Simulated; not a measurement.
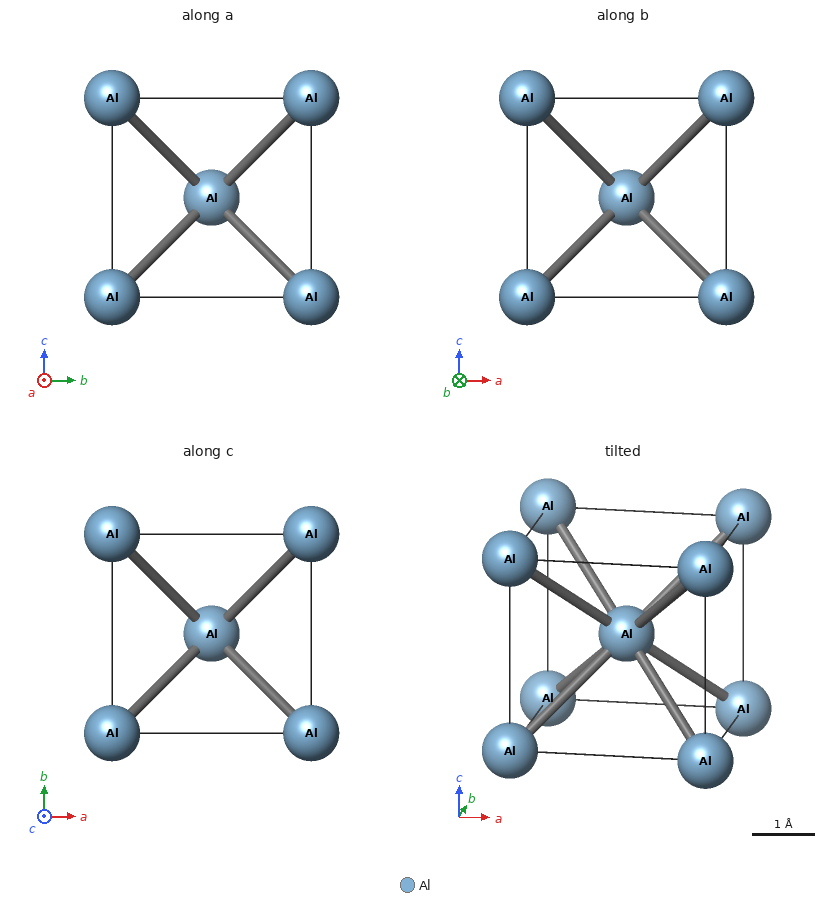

Shown here is a ball-and-stick view of the crystal, taken along the a axis, along the b axis, along the c axis and slightly off an axis. The frame is the conventional unit cell; atoms at its boundary are shown with their periodic copies.

Lattice parameters: a = 3.2226 Å, b = 3.2226 Å, c = 3.2226 Å, α = 90.000°, β = 90.000°, γ = 90.000°.

Question: Transcribe the picture into a CIF with its space group and independent sites.

Answer:
```cif
data_structure
_symmetry_space_group_name_H-M 'I m -3 m'
_symmetry_Int_Tables_number 229
_cell_length_a 3.2226
_cell_length_b 3.2226
_cell_length_c 3.2226
_cell_angle_alpha 90.000
_cell_angle_beta 90.000
_cell_angle_gamma 90.000
_cell_volume 33.47
loop_
_atom_site_label
_atom_site_type_symbol
_atom_site_symmetry_multiplicity
_atom_site_Wyckoff_symbol
_atom_site_fract_x
_atom_site_fract_y
_atom_site_fract_z
_atom_site_occupancy
Al1 Al 2 a 0.0000 0.0000 0.0000 1
```

Origin of the cell: a structure type filled with this element by a generator (whether the element takes this form wasn't checked). Earlier steps of the study may have refined or changed the cell and positions. The program was used for an electronic-structure calculation on it.

At this level of theory the cell isn't at rest (compressed, at 5 GPa), so its distances can differ from those at equilibrium, the more so the softer the solid.

The BLYP equation of state behind this needed 0.79 s of wall time on 2 threads of Arm Neoverse V1. The command was `dft run input.yaml --threads 2 --pin off --max-ram 5120MiB --backend cpu --events-out ev --progress --plain --runs-dir out`. The host was shared with other jobs. The program was a development build.
